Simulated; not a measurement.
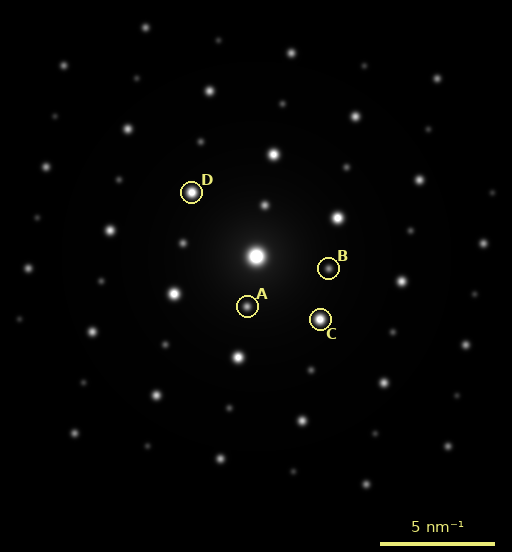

Kinematic zone-axis pattern, calculated for 100 keV electrons with B = 1 Å². The zone axis points towards the electron source and the pattern is seen from the source side.

ThSb, space group P4_2/mmc (No. 131), a = 4.34 Å, c = 8.83 Å. Structure: the geometry relaxed at fixed volume with DFT PBE, scalar-relativistic, plane waves, PAW; the starting structure was generated, so it need not be a known form of this composition.

Spot A is indexed 0 0 -2 and spot B -1 1 0.

**Give hkl for C, D.**

C = A + B = -1 1 -2 (d = 2.520 Å). D = −A − B = 1 -1 2 (d = 2.520 Å).

**Give [uvw].**

The cross product of A and B is parallel to [110]; every spot obeys hu + kv + lw = 0.

**What are the spacings of A and B and the angle between them?**

d(A) = 4.414 Å, d(B) = 3.070 Å, and the angle is 90.0°.

The PBE fixed-volume relaxation behind this (4 atoms in its input) took 40 s (wall time) on 2 threads (processor not recorded). The program was a development build.
